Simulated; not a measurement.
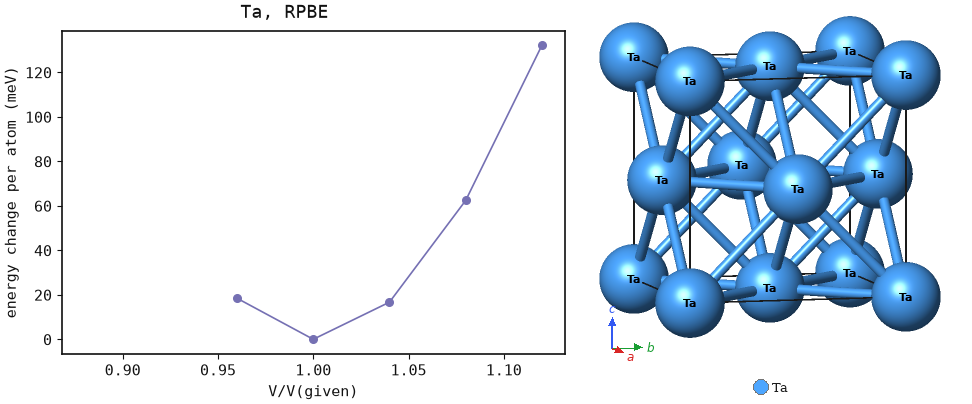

The figure shows the energy change per atom against V/V(given) for Ta, space group Fm-3m (No. 225). The conventional cell is drawn beside the plot.

Cell as given: a = 3.003 Å, b = 3.003 Å, c = 3.003 Å, α = 60.00°, β = 60.00°, γ = 60.00°; 1 atom.

Calculation: plane-wave DFT, scalar-relativistic PAW made under PBE with cores redone for the functional, no dispersion; the given relaxed cell is scaled uniformly, energy at zero smearing counts from the unscaled cell, pressure at the given Fermi-Dirac smearing is positive in compression. Level: RPBE, no spin polarisation.

- wave cutoff: 420 eV
- smearing width: 0.1 eV
- k mesh: 14×14×14

V(given) is 19.16 Å³/atom.

The points at V/V(given) 0.88 and 0.92 are left out of the plot. What values does the calculation give there?

```tsv
V/V(given)	energy change per atom (meV)
0.88	192
0.92	79
```

Cost: 7 timed runs behind this (RPBE equation of state) needed 0.73 to 1.1 s of wall time each (median 0.89 s), on 2 threads (processor not recorded). The program was a development build.
